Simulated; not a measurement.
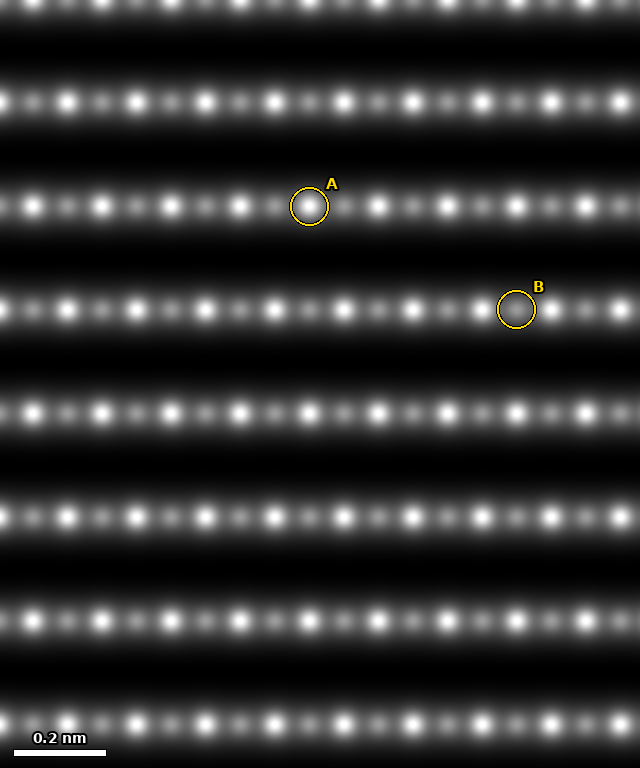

Map of the projected electrostatic potential of GdCl$_{3}$ (Fm-3m, No. 225) along [221]. Computed as the sum of neutral-atom potentials (tabulated electron scattering factors, B = 0.5 Å²) projected along the beam and smoothed by 0.25 Å; brighter is more positive. Model: the geometry given to an electronic-structure calculation, possibly off equilibrium; the starting structure was generated, so it need not be a known form of this composition.

```yaml
crystal:
  lattice:
    - [6.41587, 0.00000, 0.00000]
    - [0.00000, 6.41587, 0.00000]
    - [0.00000, 0.00000, 6.41587]
  atoms:
    - { symbol: Gd, position: [0.00000, 0.00000, 0.00000] }
    - { symbol: Cl, position: [0.50000, 0.00000, 0.00000] }
    - { symbol: Cl, position: [0.25000, 0.75000, 0.75000] }
    - { symbol: Cl, position: [0.25000, 0.25000, 0.75000] }
    - { symbol: Gd, position: [0.00000, 0.50000, 0.50000] }
    - { symbol: Cl, position: [0.50000, 0.50000, 0.50000] }
    - { symbol: Cl, position: [0.25000, 0.25000, 0.25000] }
    - { symbol: Cl, position: [0.25000, 0.75000, 0.25000] }
    - { symbol: Gd, position: [0.50000, 0.00000, 0.50000] }
    - { symbol: Cl, position: [0.00000, 0.00000, 0.50000] }
    - { symbol: Cl, position: [0.75000, 0.75000, 0.25000] }
    - { symbol: Cl, position: [0.75000, 0.25000, 0.25000] }
    - { symbol: Gd, position: [0.50000, 0.50000, 0.00000] }
    - { symbol: Cl, position: [0.00000, 0.50000, 0.00000] }
    - { symbol: Cl, position: [0.75000, 0.25000, 0.75000] }
    - { symbol: Cl, position: [0.75000, 0.75000, 0.75000] }
```

Q: Which atoms make up the marked columns?

A: Gd + Cl (1 Gd and 1 Cl per 19.25 Å along the beam; the brightest kind). B: Cl (2 Cl per 19.25 Å along the beam; about 60 % of the brightest peak). Brightness is counted from the darkest point of the image.

Timing: the PBEsol single point behind this (4 atoms in its input) took 6.2 s of wall time on 4 threads (processor not recorded). The program was a development build.
